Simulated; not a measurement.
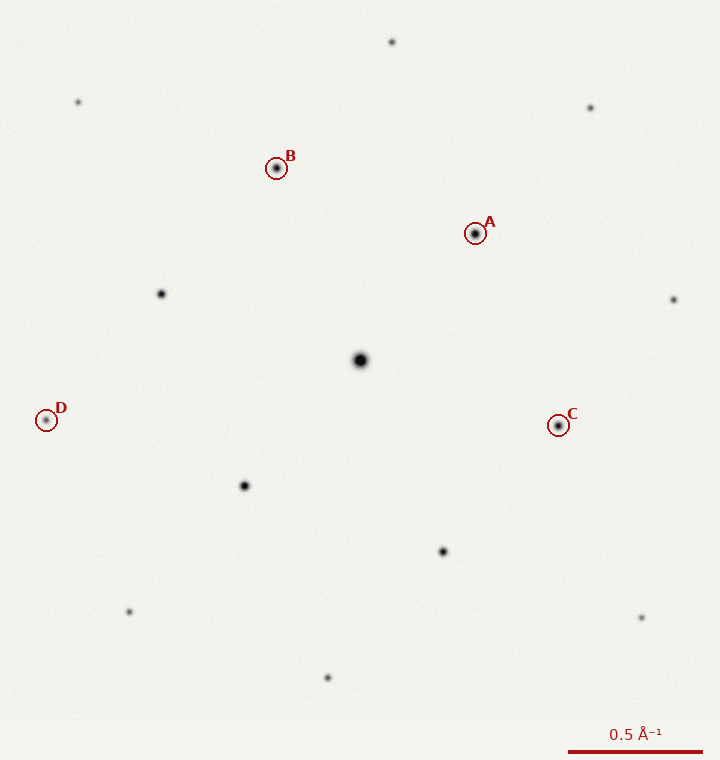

Computed electron diffraction pattern, 200 kV, single scattering only, B = 1 Å². The zone axis points towards the electron source and the pattern is seen from the source side.

The sample is Pt, space group Im-3m (No. 229), a = 3.12 Å. Structure: the input geometry of an electronic-structure calculation (not necessarily at equilibrium); the starting structure was generated, so it need not be a known form of this composition.

```cif
data_structure
_symmetry_space_group_name_H-M 'Im-3m'
_symmetry_Int_Tables_number 229
_cell_length_a 3.1228
_cell_length_b 3.1228
_cell_length_c 3.1228
_cell_angle_alpha 90.000
_cell_angle_beta 90.000
_cell_angle_gamma 90.000
_cell_volume 30.45
loop_
_atom_site_label
_atom_site_type_symbol
_atom_site_symmetry_multiplicity
_atom_site_Wyckoff_symbol
_atom_site_fract_x
_atom_site_fract_y
_atom_site_fract_z
_atom_site_occupancy
Pt1 Pt 2 a 0.00000 0.00000 0.00000 1
```

Spot A is indexed 0 0 -2 and spot B -1 2 -1.

Question: Give hkl for C, D.

Answer: C = A − B = 1 -2 -1 (d = 1.275 Å). D = −2A + B = -1 2 3 (d = 0.835 Å).

Question: Find the zone axis.

Answer: The cross product of A and B is parallel to [210]; every spot obeys hu + kv + lw = 0.

Question: What are the spacings of A and B and the angle between them?

Answer: d(A) = 1.561 Å, d(B) = 1.275 Å, and the angle is 65.9°.

Timing: the calculation behind this took 1.8 s of wall time on 2 threads of Arm Neoverse V2. The host was shared, and the program was a development build.
